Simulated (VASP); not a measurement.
**Run report: NaF, single-point calculation**

- system: NaF (2 atoms in the cell)
- method: DFT, plane waves, PAW, settings varied from a LDA run (VASP 6.6.1)

The structure was built on a prototype by a generator. Some settings of this run were made unusual or wrong on purpose. The geometry comes from this level: r2SCAN.

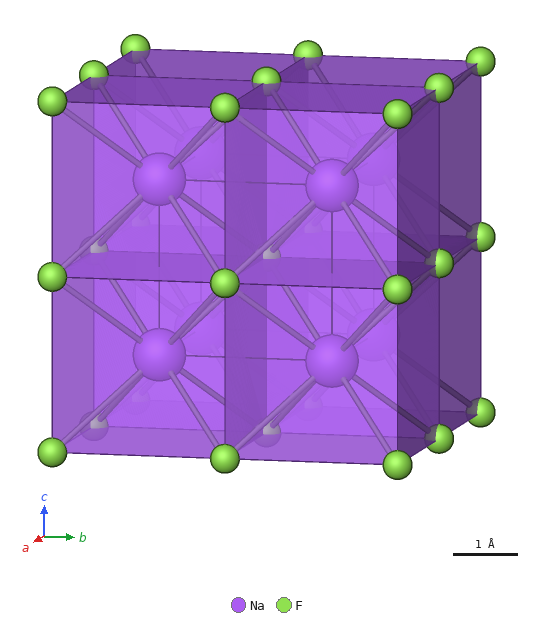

**Figure 1.** The structure as given in the input (polyhedral view of the cell of the calculation, seen slightly off an axis; polyhedra are completed across the faces of the cell). An atom can appear more than once, as a periodic image.

**What the run reported**

| quantity | value |
| --- | --- |
| outcome | converged |
| space group (tolerance 0.01 Å) | Pm-3m (221) |
| electrons treated | 14 |
| free energy | −9.0551 eV |
| Fermi energy | −0.919 eV |
| band gap | 5.78 eV |
| pressure | −3.63 GPa |
| largest force (length of the vector) | under 0.001 eV/Å |
| hardware | 1 CPU thread, shared host |
| wall time | 8.3 s |
| peak memory | 0.13 GiB |

Some settings of this run were drawn to be unusual or wrong (NELM = 52; LDAU = .TRUE.; LDAUTYPE = 2; LDAUL = 2 2 2; LDAUU = 4 4 4). It converged; results that depend on the unusual settings are not reference values.

**INCAR**
```
ENCUT = 520.000000
SIGMA = 0.010000
EDIFF = 1.00e-07
GGA = CA
PREC = Accurate
IBRION = -1
ISIF = 2
ISMEAR = 0
NBANDS = 14
NSW = 0
LASPH = .TRUE.
LCHARG = .FALSE.
LWAVE = .FALSE.
LREAL = .FALSE.
NELM = 52
LDAU = .TRUE.
LDAUTYPE = 2
LDAUL = 2 2 2
LDAUU = 4 4 4
```

**KPOINTS**
```
KPOINTS created by Atomic Simulation Environment
0
Gamma
10 10 10
0 0 0
```

**POSCAR**
```
Na F
 1.0000000000000000
     2.7934851914443364   -0.0000000000000000   -0.0000000000000000
    -0.0000000000000000    2.7934851914443364   -0.0000000000000000
    -0.0000000000000000   -0.0000000000000000    2.7934851914443364
 Na  F
   1   1
Cartesian
 -0.0000000000000000  0.0000000000000000  0.0000000000000000
  1.3967425957221682  1.3967425957221682  1.3967425957221682
```

Command:
```bash
mpirun -np 1 vasp_std
```

**OSZICAR**
```
N       E                     dE             d eps       ncg     rms          rms(c)
DAV:   1     0.100675307588E+03    0.10068E+03   -0.77275E+03  1586   0.124E+03
DAV:   2    -0.519435521254E+01   -0.10587E+03   -0.98476E+02  1742   0.334E+02
DAV:   3    -0.985473512650E+01   -0.46604E+01   -0.46537E+01  1796   0.634E+01
DAV:   4    -0.988693768348E+01   -0.32203E-01   -0.32201E-01  1802   0.564E+00
DAV:   5    -0.988720389825E+01   -0.26621E-03   -0.26621E-03  1856   0.509E-01    0.484E+00
DAV:   6    -0.911821297699E+01    0.76899E+00   -0.23277E+00  1864   0.147E+01    0.169E+00
DAV:   7    -0.907884945232E+01    0.39364E-01   -0.33508E-02  1616   0.251E+00    0.940E-01
DAV:   8    -0.905511909624E+01    0.23730E-01   -0.24277E-02  1686   0.364E+00    0.131E-01
DAV:   9    -0.905517130309E+01   -0.52207E-04   -0.17027E-03  1942   0.508E-01    0.669E-02
DAV:  10    -0.905512115857E+01    0.50145E-04   -0.33291E-04  1796   0.160E-01    0.230E-02
DAV:  11    -0.905511477409E+01    0.63845E-05   -0.22893E-05  1952   0.714E-02    0.171E-03
DAV:  12    -0.905511480053E+01   -0.26445E-07   -0.11415E-06  1726   0.118E-02    0.468E-04
DAV:  13    -0.905511480852E+01   -0.79897E-08   -0.44072E-08   978   0.197E-03
   1 F= -.90551148E+01 E0= -.90551148E+01  d E =-.555481E-68
```

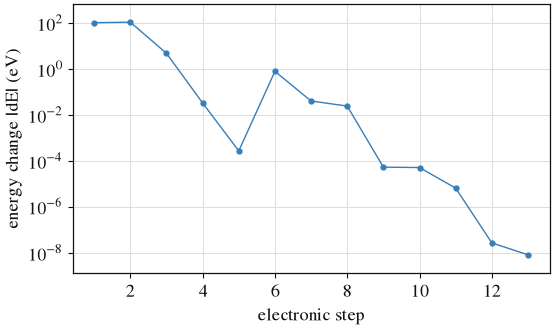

**Figure 2.** Convergence of the self-consistent field: energy change |dE| against the electronic step. It takes 13 electronic steps. The density is held fixed in the first few steps, and dE rises again when its update begins.

**Parts of OUTCAR**
```
k-points           NKPTS =     56   k-points in BZ     NKDIM =     56   number of bands    NBANDS=     14

   NELECT =      14.0000    total number of electrons

   dimension x,y,z NGX =    24 NGY =   24 NGZ =   24
   dimension x,y,z NGXF=    48 NGYF=   48 NGZF=   48

  energy-cutoff  :      520.00
  volume of cell :       21.80
      direct lattice vectors                 reciprocal lattice vectors
     2.793485191  0.000000000  0.000000000     0.357975766  0.000000000  0.000000000
     0.000000000  2.793485191  0.000000000     0.000000000  0.357975766  0.000000000
     0.000000000  0.000000000  2.793485191     0.000000000  0.000000000  0.357975766

 k-points in reciprocal lattice and weights: KPOINTS created by Atomic Simulation Env
   0.00000000  0.00000000  0.00000000       0.001
   0.10000000  0.00000000  0.00000000       0.006
   0.20000000  0.00000000  0.00000000       0.006
   0.30000000  0.00000000  0.00000000       0.006
   0.40000000  0.00000000  0.00000000       0.006
   0.50000000  0.00000000  0.00000000       0.003
   0.10000000  0.10000000  0.00000000       0.012
   0.20000000  0.10000000  0.00000000       0.024
   0.30000000  0.10000000  0.00000000       0.024
   0.40000000  0.10000000  0.00000000       0.024
   0.50000000  0.10000000  0.00000000       0.012
   0.20000000  0.20000000  0.00000000       0.012
   0.30000000  0.20000000  0.00000000       0.024
   0.40000000  0.20000000  0.00000000       0.024
   0.50000000  0.20000000  0.00000000       0.012
   0.30000000  0.30000000  0.00000000       0.012
   0.40000000  0.30000000  0.00000000       0.024
   0.50000000  0.30000000  0.00000000       0.012
   0.40000000  0.40000000  0.00000000       0.012
   0.50000000  0.40000000  0.00000000       0.012
   0.50000000  0.50000000  0.00000000       0.003
   0.10000000  0.10000000  0.10000000       0.008
   0.20000000  0.10000000  0.10000000       0.024
   0.30000000  0.10000000  0.10000000       0.024
   0.40000000  0.10000000  0.10000000       0.024
   0.50000000  0.10000000  0.10000000       0.012
   0.20000000  0.20000000  0.10000000       0.024
   0.30000000  0.20000000  0.10000000       0.048
   0.40000000  0.20000000  0.10000000       0.048
   0.50000000  0.20000000  0.10000000       0.024
   0.30000000  0.30000000  0.10000000       0.024
   0.40000000  0.30000000  0.10000000       0.048
   0.50000000  0.30000000  0.10000000       0.024
   0.40000000  0.40000000  0.10000000       0.024
   0.50000000  0.40000000  0.10000000       0.024
   0.50000000  0.50000000  0.10000000       0.006
   0.20000000  0.20000000  0.20000000       0.008
   0.30000000  0.20000000  0.20000000       0.024
   0.40000000  0.20000000  0.20000000       0.024
   0.50000000  0.20000000  0.20000000       0.012
   0.30000000  0.30000000  0.20000000       0.024
   0.40000000  0.30000000  0.20000000       0.048
   0.50000000  0.30000000  0.20000000       0.024
   0.40000000  0.40000000  0.20000000       0.024
   0.50000000  0.40000000  0.20000000       0.024
   0.50000000  0.50000000  0.20000000       0.006
   0.30000000  0.30000000  0.30000000       0.008
   0.40000000  0.30000000  0.30000000       0.024
   0.50000000  0.30000000  0.30000000       0.012
   0.40000000  0.40000000  0.30000000       0.024
   0.50000000  0.40000000  0.30000000       0.024
   0.50000000  0.50000000  0.30000000       0.006
   0.40000000  0.40000000  0.40000000       0.008
   0.50000000  0.40000000  0.40000000       0.012
   0.50000000  0.50000000  0.40000000       0.006
   0.50000000  0.50000000  0.50000000       0.001

 E-fermi :  -0.9188

 k-point     1 :       0.0000    0.0000    0.0000
  band No.  band energies     occupation
      1     -20.8654      2.00000
      2     -20.8654      2.00000
      3     -20.8654      2.00000
      4     -20.5415      2.00000
      5      -1.3888      2.00000
      6      -1.3888      2.00000
      7      -1.3888      2.00000
      8       4.7369      0.00000
      9      14.2492      0.00000
     10      14.2492      0.00000
     11      22.5157      0.00000
     12      22.5157      0.00000
     13      22.5157      0.00000
     14      29.8776      0.00000

 k-point     2 :       0.1000    0.0000    0.0000
  band No.  band energies     occupation
      1     -21.0214      2.00000
      2     -20.8623      2.00000
      3     -20.8623      2.00000
      4     -20.3776      2.00000
      5      -1.6864      2.00000
      6      -1.3766      2.00000
      7      -1.3766      2.00000
      8       5.0876      0.00000
      9      14.1099      0.00000
     10      14.4390      0.00000
     11      22.4818      0.00000
     12      22.4818      0.00000
     13      22.8093      0.00000
     14      28.7926      0.00000

 k-point     3 :       0.2000    0.0000    0.0000
  band No.  band energies     occupation
      1     -21.2487      2.00000
      2     -20.8541      2.00000
      3     -20.8541      2.00000
      4     -20.1265      2.00000
      5      -2.3702      2.00000
      6      -1.3446      2.00000
      7      -1.3446      2.00000
      8       5.9743      0.00000
      9      13.6064      0.00000
     10      15.0073      0.00000
     11      22.3925      0.00000
     12      22.3925      0.00000
     13      23.8101      0.00000
     14      26.5758      0.00000

 k-point     4 :       0.3000    0.0000    0.0000
  band No.  band energies     occupation
      1     -21.4415      2.00000
      2     -20.8440      2.00000
      3     -20.8440      2.00000
      4     -19.9016      2.00000
      5      -3.0937      2.00000
      6      -1.3045      2.00000
      7      -1.3045      2.00000
      8       7.1498      0.00000
      9      12.6807      0.00000
     10      15.9485      0.00000
     11      22.2723      0.00000
     12      22.2723      0.00000
     13      23.7336      0.00000
     14      25.6106      0.00000

 k-point     5 :       0.4000    0.0000    0.0000
  band No.  band energies     occupation
      1     -21.5695      2.00000
      2     -20.8359      2.00000
      3     -20.8359      2.00000
      4     -19.7446      2.00000
      5      -3.6162      2.00000
      6      -1.2717      2.00000
      7      -1.2717      2.00000
      8       8.4554      0.00000
      9      11.4682      0.00000
     10      17.2346      0.00000
     11      21.3040      0.00000
     12      22.1636      0.00000
     13      22.1636      0.00000
     14      24.9517      0.00000

 [... the levels of 50 k-points are left out ...]

 k-point    56 :       0.5000    0.5000    0.5000
  band No.  band energies     occupation
      1     -21.0632      2.00000
      2     -21.0632      2.00000
      3     -21.0632      2.00000
      4     -19.7029      2.00000
      5      -2.7540      2.00000
      6      -2.7540      2.00000
      7      -2.7540      2.00000
      8      12.9095      0.00000
      9      12.9095      0.00000
     10      12.9095      0.00000
     11      17.9681      0.00000
     12      17.9681      0.00000
     13      17.9681      0.00000
     14      21.9733      0.00000

  Total       -0.4933737     -0.4933737     -0.4933737      0.0000000      0.0000000     -0.0000000
  in kB      -36.2616388    -36.2616388    -36.2616388      0.0000000      0.0000000     -0.0000000
  external PRESSURE =     -36.2616388 kB  Pullay stress =       0.0000000 kB

 POSITION                                       TOTAL-FORCE (eV/Angst)
 -----------------------------------------------------------------------------------
      0.00000      0.00000      0.00000         0.000000      0.000000      0.000000
      1.39674      1.39674      1.39674         0.000000      0.000000      0.000000
 -----------------------------------------------------------------------------------
    total drift:                                0.000000      0.000000     -0.000000

  FREE ENERGIE OF THE ION-ELECTRON SYSTEM (eV)
  ---------------------------------------------------
  free  energy   TOTEN  =        -9.0551148085 eV

  energy  without entropy=       -9.0551148085  energy(sigma->0) =       -9.05511481
```

Hardware: one MPI rank of Intel Xeon Platinum 8488C. The machine was shared with other jobs.
